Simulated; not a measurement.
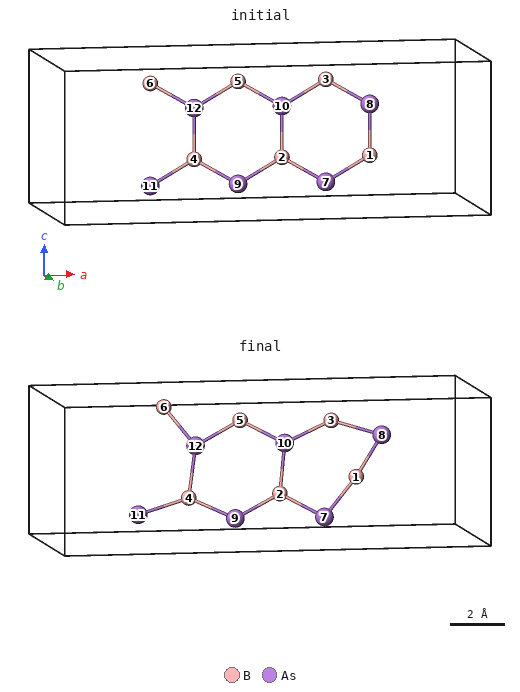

The structure of a wire of composition BAs before (top) and after (bottom) a relaxation, at one scale.

Style: ball-and-stick. Shown: the cell of the calculation, with the vacuum cut short, from a free direction.

Case: armchair ribbon, 6 formula units a period.

All numbers below come from DFT PBEsol, scalar-relativistic, plane waves, PAW.

Input file:
```yaml
crystal:
  lattice:
    - [17.4, 0.0, 0.0]
    - [0.0, 9.3, 0.0]
    - [0.0, 0.0, 5.8229193732]
  atoms:
    - { symbol: B, position: [0.7415132232, 0.5, 0.3333333333] }
    - { symbol: B, position: [0.5483026446, 0.5, 0.3333333333] }
    - { symbol: B, position: [0.6449079339, 0.5, 0.8333333333] }
    - { symbol: B, position: [0.3550920661, 0.5, 0.3333333333] }
    - { symbol: B, position: [0.4516973554, 0.5, 0.8333333333] }
    - { symbol: B, position: [0.2584867768, 0.5, 0.8333333333] }
    - { symbol: As, position: [0.6449079339, 0.5, 0.1666666667] }
    - { symbol: As, position: [0.7415132232, 0.5, 0.6666666667] }
    - { symbol: As, position: [0.4516973554, 0.5, 0.1666666667] }
    - { symbol: As, position: [0.5483026446, 0.5, 0.6666666667] }
    - { symbol: As, position: [0.2584867768, 0.5, 0.1666666667] }
    - { symbol: As, position: [0.3550920661, 0.5, 0.6666666667] }
basis:
  ecutwfc: 420
kpoints:
  mp_grid: { grid: [1, 1, 6] }
hamiltonian:
  xc: pbesol
scf:
  occupations: { method: gaussian, width: 0.05 }
output:
  forces: true
  stress: true
  eigenvalues: true
  populations: true
  write_density: true
  write_potential: true
  elf: true
  volumetric_format: npy
relax:
  adjacent_minimum: "off"
  f_tol: 0.02
  max_steps: 45
  cell: { fix: [a, b, alpha, beta, gamma], stress_tol: 0.03 }
```

Run as
```bash
dft run input.yaml --threads 4 --pin off --max-ram 11264MiB --backend cpu --events-out ev --progress --plain --runs-dir out
```

**Describe what moved and what it gained.**

The largest moves relative to the centre of the atoms, 0.68 Å, are those of B1 and B6. Largest moves by element: B 0.68 Å, As 0.48 Å. Along the periodic axis the drawn cell goes c 5.823 → 5.622 Å (−3.4 %). Among the contacts that change: B1–As8 1.941 → 1.844 Å, B3–As8 1.941 → 2.020 Å, B3–As7 1.941 → 1.987 Å, B3–As10 1.941 → 1.963 Å. Bond angles that change, for instance: As7–B1–As8 120.0° → 172.8°, B1–As8–B3 120.0° → 75.0°, B1–As7–B2 120.0° → 100.6°. After 8 accepted moves (10 points after the start) the energy has fallen by 2.616 eV per cell of the calculation. The largest force component goes from 2.2 to 0.0089 eV/Å. The line search rejected the trial step at point 6 of the run, counted from 0. The SCF was repeated once at an unchanged geometry on a basis and grid sized afresh for the cell, which shifted the energy by 2.6 meV per cell of the calculation at most.

The PBEsol cell relaxation behind this (12 atoms in its input) took 1.9 min of wall time on 4 threads of Intel Xeon Platinum 8488C (Sapphire Rapids), with a peak memory of 1.4 GiB. The host was shared, and the program was a development build.
